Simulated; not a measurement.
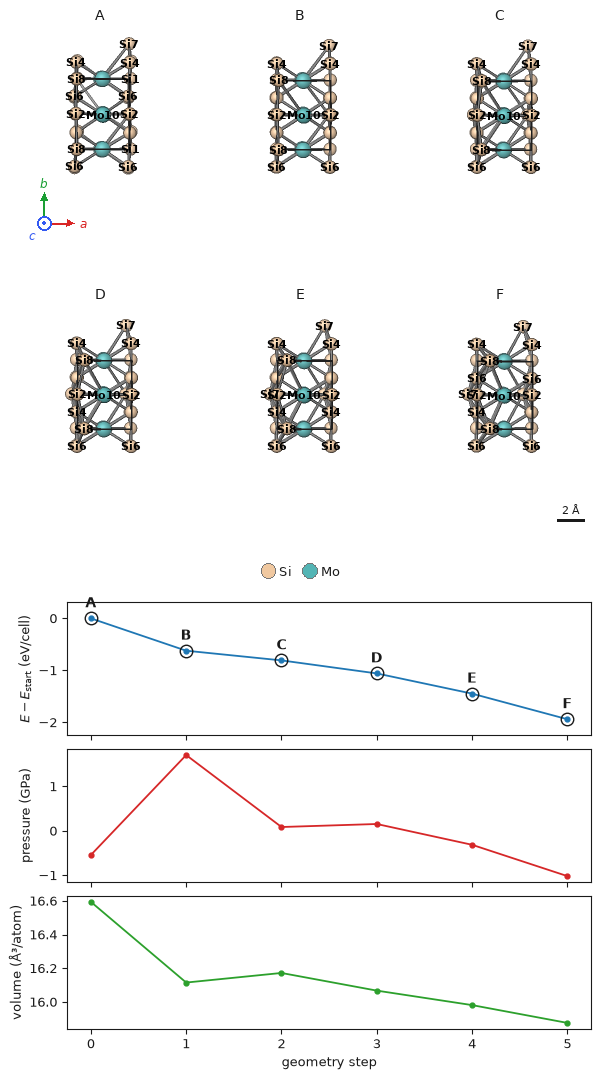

Frames of a relaxation of crystalline Si2Mo (a generated structure, set up in P1) (coarse preliminary run), marked on the history of the run. Style: ball-and-stick. Shown: the cell of the calculation, along the c axis.

Computed with DFT PBE, scalar-relativistic, plane waves, PAW. Set-up: plane-wave cutoff 420 eV; k-point mesh 6 × 4 × 4; occupations gaussian; smearing width 0.2 eV; no spin polarisation; cell and atoms relaxed; force threshold 0.025 eV/Å; at most 60 steps.

### What happens along the run?

The run was cut off at its time limit before it had confirmed the relaxation, so the last structure need not be the relaxed one. After 5 geometry steps the energy has fallen by 1.940 eV per cell of the calculation. The largest force component goes from 2 to 1.4 eV/Å. Pressure: −0.54 GPa at the start and −1.02 GPa at the end. A Si atom moves most relative to the cell: 0.86 Å along +a. Largest moves by element: Si 0.86 Å, Mo 0.10 Å. The drawn cell changes as follows: a 4.069 → 4.166 Å (+2.4 %), b 5.337 → 5.128 Å (−3.9 %), c 9.173 → 8.917 Å (−2.8 %), α 89.3° → 90.1°, β 91.6° → 90.0°, γ 90.4° → 90.0°; the volume changes by −4.3 %. Near-neighbour distances that change, for instance: Mo–Si 3.726 → 3.151 Å, Mo–Si 3.667 → 3.112 Å, Mo–Si 3.590 → 3.080 Å, Mo–Si 3.664 → 3.193 Å. Among the angles between lasting bonds that change: Si–Si–Si 177.5° → 138.0°, Si–Si–Si 177.1° → 138.5°, Si–Si–Si 175.2° → 138.9°. The space group stays P1 (No. 1). Cost: 7.6 min on 1 thread of Arm Neoverse V2 (shared host), peak memory 0.66 GiB. From step 0 to 1: a Mo atom moves most (0.11 Å), volume −2.9 %, energy −0.622 eV per cell of the calculation. From step 1 to 2: a Si atom moves most (0.20 Å), volume +0.4 %, energy −0.186 eV per cell of the calculation. From step 2 to 3: a Si atom moves most (0.20 Å), volume −0.6 %, energy −0.251 eV per cell of the calculation. From step 3 to 4: a Si atom moves most (0.20 Å), volume −0.5 %, energy −0.389 eV per cell of the calculation. From step 4 to 5: a Si atom moves most (0.20 Å), volume −0.7 %, energy −0.493 eV per cell of the calculation.
